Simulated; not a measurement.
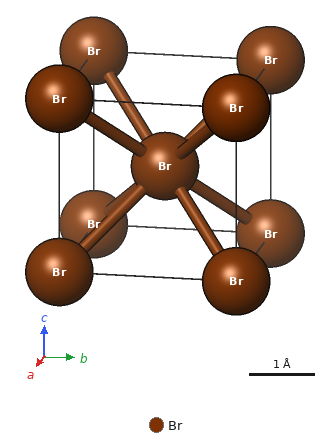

*The input geometry (ball-and-stick view of the cell 2 times as large as that of the calculation, set on its symmetry axes, seen slightly off an axis). An atom can appear more than once, as a periodic image.*

# Br: geometry relaxation

- system: Br (Im-3m, 1 atom in the cell)
- method: DFT, PBE, all-electron LAPW, scalar-relativistic, no spin polarisation

It belongs to a series of runs on one base structure; here: bcc relaxed under pressure, LAPW.

What the program printed
```
The last accepted step is kept in [file] (removed where the run ends without a failure and the disk answers)
LAPW: plane waves up to 9.623 Å⁻¹, error target 5.0e-4 eV per atom; small_component_spin mean_spin; Br in spheres of 1.173 Å, 25 of its electrons in bands, Dirac shells [] (how accurate: hamiltonian.pseudopotentials.lapw.basis_error, Limitations)
Engine: dft, x86_64-unknown-linux-gnu
Pseudopotentials: kind: all_electron
Pseudopotential: Br, LAPW, valence charge 25, lapw/all_electron/scalar/gaussian/Br, Koelling and Harmon's equation, gaussian nucleus
Functional definition: PBE
  parameter kappa = 0.804
  parameter beta = 0.06672455060314922
  exchange = pbe_x(kappa = kappa, mu = beta*pi^2/3)
  correlation = pbe_c(beta = beta)
Crystal: 1 atoms, lattice volume = 10.882 Å³
Basis set: ecut = 352.8132331958032 eV, 177 PW (Γ), exchange–correlation at level 2
Bands: 17, of which v1, the nominal top of the filled ones, is band 13 counted from 1 (12 counted from 0)
Symmetry: 48 space group operations
Space group: Im-3m (ITA 229), of the structure as read, at distance tolerance 2.2e-5 Å
k-points: 220 of 6859
Non-local potential: Br, projectors of the file, none
Initial density: superposition of atomic densities (chi_scale 0.1, normalization cell)
Initial wavefunctions: plane waves of lowest kinetic energy (no species holds an atomic orbital)
Functional: x = pbe(κ = 0.804, μ = 0.2195149727645171), c = pbe(β = 0.06672455060314922)
iter 1 solved again at ethr=1.26e-4 eV; its pass at ethr=1.00e-1 eV (dr2=3.16e-2 eV) is discarded
SCF iter   1: F=—  HF=-70919.610296 eV  |F-HF|=—  |Δ(HF+E_count)|=         —  Δρ=2.23e-2  dr2=3.15e-2  ethr=1.26e-4  ⟨swp⟩=3.0  Hψ=25206  notcnv=0
preconditioner: auto → none  [metal: Δε(μ)=0.015 eV  Ē_g=22.813 eV  σ=0.050 eV  W_gap=0.08  n_scr=0 (ndim 8)  ℏωp=29.8 eV  f_vac=0.000  D(μ)=0.60/eV (n_scr^D=0)]
SCF iter   2: F=—  HF=-70919.599683 eV  |F-HF|=—  |Δ(HF+E_count)|=   1.06e-2  Δρ=9.82e-3  dr2=5.90e-3  ethr=1.26e-4  ⟨swp⟩=2.0  Hψ=10294  notcnv=0
iter 3 solved again at ethr=7.07e-7 eV; its pass at ethr=2.36e-5 eV (dr2=1.77e-4 eV) is discarded
SCF iter   3: F=—  HF=-70919.599126 eV  |F-HF|=—  |Δ(HF+E_count)|=   5.57e-4  Δρ=1.72e-3  dr2=1.77e-4  ethr=7.07e-7  ⟨swp⟩=2.0  Hψ=17660  notcnv=0
SCF iter   4: F=—  HF=-70919.599017 eV  |F-HF|=—  |Δ(HF+E_count)|=   1.09e-4  Δρ=3.17e-4  dr2=4.92e-6  ethr=7.06e-7  ⟨swp⟩=2.0  Hψ=10260  notcnv=0
SCF iter   5: F=-70919.599019 eV  HF=-70919.599019 eV  |F-HF|=5.34e-9  |Δ(HF+E_count)|=   1.56e-6  Δρ=9.60e-6  dr2=2.28e-9  ethr=1.97e-8  ⟨swp⟩=2.0  Hψ=10267  notcnv=0
SCF 1 converged in 5 iterations: F = -70919.599019 eV  dr2 = 2.28e-9
relax step   1: F+E_penalty+E_count = -70919.59901877 eV  Δ(F+E_penalty+E_count) = +0.000e0 eV  max|allowed force component| = 0.000e0 eV/Å  Δτ_max = 0.0000 Å  P = +229.507 GPa  Ω = 10.882 Å³  (5 SCF iters, accepted)
Crystal: 1 atoms, lattice volume = 10.868 Å³
Basis set: ecut = 353.1045995423317 eV, 177 PW (Γ), exchange–correlation at level 2
Initial density: handed on by an earlier stage of this run
Initial wavefunctions: those handed on with the density
iter 1 solved again at ethr=1.58e-10 eV; its pass at ethr=1.00e-1 eV (dr2=3.96e-8 eV) is discarded
SCF iter   1: F=—  HF=-70919.579692 eV  |F-HF|=—  |Δ(HF+E_count)|=         —  Δρ=1.48e-5  dr2=5.61e-9  ethr=1.58e-10  ⟨swp⟩=6.0  Hψ=21881  notcnv=0
preconditioner: auto → none  [metal: Δε(μ)=0.014 eV  Ē_g=22.801 eV  σ=0.050 eV  W_gap=0.07  n_scr=0 (ndim 8)  ℏωp=29.8 eV  f_vac=0.000  D(μ)=0.56/eV (n_scr^D=0)]
SCF iter   2: F=-70919.579692 eV  HF=-70919.579692 eV  |F-HF|=1.16e-10  |Δ(HF+E_count)|=   2.59e-8  Δρ=7.14e-6  dr2=1.06e-9  ethr=2.24e-11  ⟨swp⟩=3.0  Hψ=10988  notcnv=0
SCF 2 converged in 2 iterations: F = -70919.579692 eV  dr2 = 1.06e-9
relax step   2: F+E_penalty+E_count = -70919.57969184 eV  Δ(F+E_penalty+E_count) = +1.933e-2 eV  max|allowed force component| = 0.000e0 eV/Å  Δτ_max = 0.0000 Å  P = +230.394 GPa  Ω = 10.868 Å³  (2 SCF iters, accepted)
Crystal: 1 atoms, lattice volume = 10.874 Å³
Basis set: ecut = 352.97522331160343 eV, 177 PW (Γ), exchange–correlation at level 2
iter 1 solved again at ethr=3.75e-11 eV; its pass at ethr=1.00e-1 eV (dr2=9.39e-9 eV) is discarded
SCF iter   1: F=—  HF=-70919.588278 eV  |F-HF|=—  |Δ(HF+E_count)|=         —  Δρ=5.93e-6  dr2=1.06e-9  ethr=3.75e-11  ⟨swp⟩=6.0  Hψ=21766  notcnv=0
preconditioner: auto → none  [metal: Δε(μ)=0.015 eV  Ē_g=22.795 eV  σ=0.050 eV  W_gap=0.07  n_scr=0 (ndim 8)  ℏωp=29.8 eV  f_vac=0.000  D(μ)=0.56/eV (n_scr^D=0)]
SCF iter   2: F=-70919.588278 eV  HF=-70919.588278 eV  |F-HF|=1.11e-9  |Δ(HF+E_count)|=   1.34e-9  Δρ=3.14e-6  dr2=3.08e-10  ethr=4.25e-12  ⟨swp⟩=2.0  Hψ=10267  notcnv=0
SCF 3 converged in 2 iterations: F = -70919.588278 eV  dr2 = 3.08e-10
relax step   3: F+E_penalty+E_count = -70919.58827791 eV  Δ(F+E_penalty+E_count) = -8.586e-3 eV  max|allowed force component| = 0.000e0 eV/Å  Δτ_max = 0.0000 Å  P = +229.999 GPa  Ω = 10.874 Å³  (2 SCF iters, accepted)
iter 1 solved again at ethr=1.10e-12 eV; its pass at ethr=1.00e-1 eV (dr2=2.75e-10 eV) is discarded
SCF iter   1: F=—  HF=-70919.588278 eV  |F-HF|=—  |Δ(HF+E_count)|=         —  Δρ=3.14e-6  dr2=3.08e-10  ethr=3.31e-12 (applied; sched 1.10e-12)  ⟨swp⟩=3.4  Hψ=19662  notcnv=0  reapply=18
SCF iter   2: F=-70919.588278 eV  HF=-70919.588278 eV  |F-HF|=2.76e-10  |Δ(HF+E_count)|=  2.62e-10  Δρ=1.70e-6  dr2=9.50e-11  ethr=2.34e-12 (applied; sched 1.10e-12)  ⟨swp⟩=2.0  Hψ=10266  notcnv=0
SCF 4 converged in 2 iterations: F = -70919.588278 eV  dr2 = 9.50e-11
relax step   4: F+E_penalty+E_count = -70919.58827793 eV  Δ(F+E_penalty+E_count) = -1.348e-8 eV  max|allowed force component| = 0.000e0 eV/Å  Δτ_max = 0.0000 Å  P = +229.999 GPa  Ω = 10.874 Å³  stress off target by 5.68e-4 GPa  SCF on the basis re-selected at this cell (its energy is not comparable with the rows above)  (2 SCF iters)
```

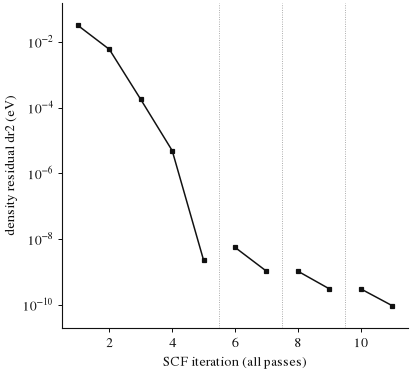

*Convergence of the self-consistent field: density residual dr2 against the SCF iteration. The dotted lines part the SCF passes of the relaxation: geometry steps, rejected trials and re-solves on a re-selected basis.*

The passes take 5, 2, 2 and 2 iterations.

```
basis re-selected at this cell: Δ(F+E_penalty+E_count) = -1.348e-8 eV, ΔP = -0.000 GPa vs the last step (what re-selecting the basis moved, after the strain that the cell walked since its last selection, with what the two solves' SCF thresholds leave and, on support functions, any second-order correction that the steps lacked; it is no measure of the basis error at this ecutwfc). This SCF's stress stands 5.68e-4 GPa from its target on what of the cell is left free (relax.cell.stress_tol is 1.15e-1 GPa) and its largest allowed force component is 0.00e0 eV/Å (relax.f_tol is 5.00e-3 eV/Å): within both
SCF converged after 2 iterations
Free energy (F): -70919.588278 eV
Harris-Foulkes:  -70919.588278 eV  (|F-HF|=2.76e-10)
Internal energy: -70919.583818 eV  (E = F + TS)
E sigma→0 (E₀):  -70919.586048 eV
Entropy (-TS):   -0.004460 eV (-4.460 meV/atom)
Fermi energy:    28.160647 eV
--- Per-component energies (eV) ---
  E_band       = -1501.754013
  E_kinetic    = 72747.640640
  E_xc         = -2519.198092
  E_electrostatic = -141148.026365  (all electrons and nuclei)
  E_smearing   = -0.004460  (= −TS)
  E_closure    = 0.000000  (closes the sum)
  E_atoms      = -70923.527919  (free atoms, spherical and without spin; not in F)
  Σ components = -70919.588278   (vs F -70919.588278, Δ=0.00e0)
  Basis errors (estimates in eV, not in F): energy 1.5e-4 per atom: plane waves 1.5e-4 (7.8e-5 summed), levels above the bands 3.0e-139, relativity 3.8e-9, radial functions 1.7e-6, core shells 6.9e-14; eigenvalues (radial functions only) 7.7e-6; not estimated: angular momenta, meshes, grids; target (lapw.basis_error) 5.0e-4; muffin-tin radii Br 1.172 Å
--- Forces (eV/Å), atoms counted from 1 ---
  atom   1  Br    -0.00000000     0.00000000     0.00000000
  max |Σ_I F_I| component: 1.08e-30 eV/Å
--- Stress (GPa, compression-positive) ---
      229.999432      -0.000000      -0.000000
       -0.000000     229.999432       0.000000
       -0.000000       0.000000     229.999432
  P = ⅓ Tr σ = 229.9994 GPa (2299.994 kbar)
--- Band table (eV; the first three rows and the last of 220) ---
  k-point 0: bands = ["-206.9573", "-142.3825", "-142.3825", "-142.3825", "-35.7443", "-35.7443", "-35.7443", "-35.6981", "-35.6981", "1.6956", "32.1075", "32.1075", "32.1075", "40.9199", "40.9199", "40.9199", "45.3020"]
  k-point 1: bands = ["-206.9573", "-142.3826", "-142.3826", "-142.3825", "-35.7446", "-35.7435", "-35.7422", "-35.6985", "-35.6982", "1.7985", "31.3951", "31.7560", "32.0356", "40.4248", "40.7533", "41.4624", "43.9672"]
  k-point 2: bands = ["-206.9572", "-142.3828", "-142.3827", "-142.3825", "-35.7456", "-35.7413", "-35.7360", "-35.6997", "-35.6985", "2.1069", "29.5813", "30.9015", "31.8261", "39.3698", "39.8605", "42.8899", "43.5850"]
  k-point 219: bands = ["-206.9567", "-142.3848", "-142.3848", "-142.3848", "-35.7439", "-35.7436", "-35.6732", "-35.6732", "-35.6731", "15.4366", "19.6101", "19.6266", "19.6266", "27.6324", "27.9636", "56.4150", "56.6425"]
--- Relaxed structure (3 steps of the walk, 3 accepted, 1 SCFs on fresh bases) ---
  F+E_penalty+E_count = -70919.58827793 eV   max|allowed force component| = 0.000e0 eV/Å   (the final SCF, on the basis selected at the relaxed cell)
  cell:  # Å, volume = 10.8744 Å³
    - [-1.395664839983409, 1.395664839983409, 1.395664839983409]
    - [1.395664839983409, -1.395664839983409, 1.395664839983409]
    - [1.395664839983409, 1.395664839983409, -1.395664839983409]
  atoms:
    - { symbol: Br, position: [0.0, 0.0, 0.0] }
```

Trajectory as extended XYZ (Å, eV, eV/Å), 4 frames, from step=1 to step=4
```
1
Lattice="-1.3960 1.3960 1.3960 1.3960 -1.3960 1.3960 1.3960 1.3960 -1.3960" Properties=species:S:1:pos:R:3:forces:R:3 step=1 energy=-70919.59902 pressure_GPa=229.51
Br    0.0000    0.0000    0.0000    0.0000   0.0000   0.0000
1
Lattice="-1.3954 1.3954 1.3954 1.3954 -1.3954 1.3954 1.3954 1.3954 -1.3954" Properties=species:S:1:pos:R:3:forces:R:3 step=2 energy=-70919.57969 pressure_GPa=230.39
Br    0.0000    0.0000    0.0000    0.0000   0.0000   0.0000
1
Lattice="-1.3957 1.3957 1.3957 1.3957 -1.3957 1.3957 1.3957 1.3957 -1.3957" Properties=species:S:1:pos:R:3:forces:R:3 step=3 energy=-70919.58828 pressure_GPa=230.00
Br    0.0000    0.0000    0.0000    0.0000   0.0000   0.0000
1
Lattice="-1.3957 1.3957 1.3957 1.3957 -1.3957 1.3957 1.3957 1.3957 -1.3957" Properties=species:S:1:pos:R:3:forces:R:3 step=4 energy=-70919.58828 pressure_GPa=230.00
Br    0.0000    0.0000    0.0000    0.0000   0.0000   0.0000
```

This output came from the following input.

Input
```yaml
crystal:
  lattice:
    - [-1.3959852049, 1.3959852049, 1.3959852049]
    - [1.3959852049, -1.3959852049, 1.3959852049]
    - [1.3959852049, 1.3959852049, -1.3959852049]
  atoms:
    - { symbol: Br, position: [0.0, 0.0, 0.0] }
kpoints:
  mp_grid: { grid: [19, 19, 19] }
scf:
  occupations: { method: fermi_dirac, width: 0.05 }
hamiltonian:
  xc: pbe
  pseudopotentials: { kind: all_electron, lapw: { basis_error: 0.0005 } }
output:
  forces: true
  stress: true
  eigenvalues: true
relax:
  f_tol: 0.005
  max_steps: 12
  cell: { p_target: 230.0, stress_tol: 0.115 }
```

Run as:
```bash
dft run input.yaml --threads 1 --pin off --max-ram 3584MiB --backend cpu --events-out ev --progress --plain --runs-dir out
```

Results in brief

| quantity | value |
| --- | --- |
| outcome | converged |
| space group (tolerance 0.01 Å) | Im-3m (229) |
| electrons in bands | 25 |
| free energy | −70919.5883 eV |
| Fermi energy | 28.161 eV |
| pressure | 230.00 GPa |
| final volume | 10.87 Å³ |
| largest force (length of the vector) at the end | under 0.001 eV/Å |
| final cell | a = 2.417 Å, b = 2.417 Å, c = 2.417 Å, α = 109.47°, β = 109.47°, γ = 109.47° |
| hardware | 1 thread of AMD EPYC (Zen 5), 32 GiB of memory available, shared host |
| wall time | 13 s |
| peak memory | 0.44 GiB |

Notes

The cell holds an odd number of electrons but the run has no spin polarisation. The cell was relaxed to the target pressure of the input; what is minimised is then the enthalpy E + pV.
